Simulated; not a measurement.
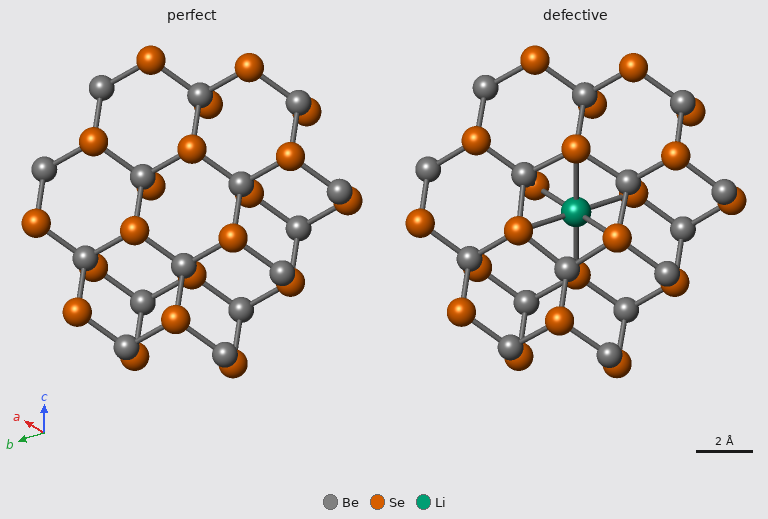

Left: perfect BeSe. Right: the same region with one point defect, after relaxing the atoms in a supercell of 64 sites. Style: ball-and-stick. Shown: the atoms within 6.0 Å of one point, in a slice 4.2 Å thick across the line of sight, from a free direction.

Computed with DFT, PBEsol, PAW, plane waves. Set-up: plane-wave cutoff 420 eV; k-point mesh 1 × 1 × 1; mesh shifted by (0.25, 0.25, 0.25); collinear spin. Fermi-Dirac smearing of 0.01 eV. The axes drawn are those of the host's conventional cell.

Which defect is it?

An extra lithium atom is put between the host's atoms (an interstitial).

The charge state of the cell is 0.

How does the lattice respond?

The Li atom starts with 4 Be at 2.22 Å, 6 Se at 2.56 to 2.57 Å around its place and ends with 4 Be at 2.35 Å, 6 Se at 2.57 to 2.58 Å. Of the host's atoms, a beryllium atom moves furthest from its site, by 0.13 Å. The cell's net moment is 1.00 μB.

Run time: the PBEsol relaxation behind this (65 atoms in its input) needed 5.2 s of wall time on one NVIDIA GB200 GPU, with 8 threads of Arm Neoverse V2. The machine was shared, so the time is rough. The program was a development build.
